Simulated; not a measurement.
Given this structure, the end point of a relaxation at fixed volume with DFT PBE, scalar-relativistic, plane waves, PAW; the starting structure was generated, so it need not be a known form of this composition, written in its standard cell:

```
CELL_PARAMETERS angstrom
4.10647 0.00000 0.00000
-2.05323 3.55631 0.00000
0.00000 0.00000 29.24855
ATOMIC_POSITIONS crystal
Th 0.66667 0.33333 0.72378
Th 0.66667 0.33333 0.94289
S 0.00000 0.00000 0.00000
S 0.33333 0.66667 0.89347
S 0.00000 0.00000 0.77320
Th 0.33333 0.66667 0.05711
Th 0.33333 0.66667 0.27622
S 0.66667 0.33333 0.33333
S 0.00000 0.00000 0.22680
S 0.66667 0.33333 0.10653
Th 0.00000 0.00000 0.39044
Th 0.00000 0.00000 0.60956
S 0.33333 0.66667 0.66667
S 0.66667 0.33333 0.56014
S 0.33333 0.66667 0.43986
```

Predict the [211] zone-axis pattern (200 kV, kinematic, B = 0.5 Å²).

Answer. The spots form a centred rectangular net with both shortest vectors at d = 3.53 Å, 61.4° apart. They are 0 1 -1 and -1 1 1. The pattern has symmetry 2mm. Reflections such as 0 2 -2, 2 -2 -2 are allowed but too weak to see at this display level.

Strongest reflections with d > 1.04 Å, one of each family (|F|² from tabulated Gaussian fits of the electron scattering factors, times a small damping for the curvature of the Ewald sphere):

```json
{"hkl": "1 -2 0", "d (Å)": "2.053", "I (strongest = 100)": "100"}
{"hkl": "1 -1 -1", "d (Å)": "3.530", "I (strongest = 100)": "38"}
{"hkl": "3 -1 -5", "d (Å)": "1.310", "I (strongest = 100)": "27"}
{"hkl": "2 -1 -3", "d (Å)": "2.009", "I (strongest = 100)": "11"}
{"hkl": "2 0 -4", "d (Å)": "1.728", "I (strongest = 100)": "9"}
{"hkl": "2 -3 -1", "d (Å)": "1.343", "I (strongest = 100)": "6"}
```

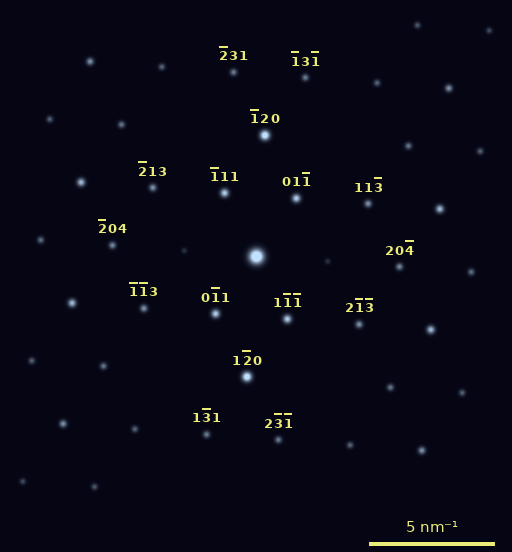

Calculated pattern, seen from the source side with [211] pointing towards the source.

Timing: the PBE fixed-volume relaxation behind this (5 atoms in its input) took 71 s on 4 threads (processor not recorded). The program was a development build.
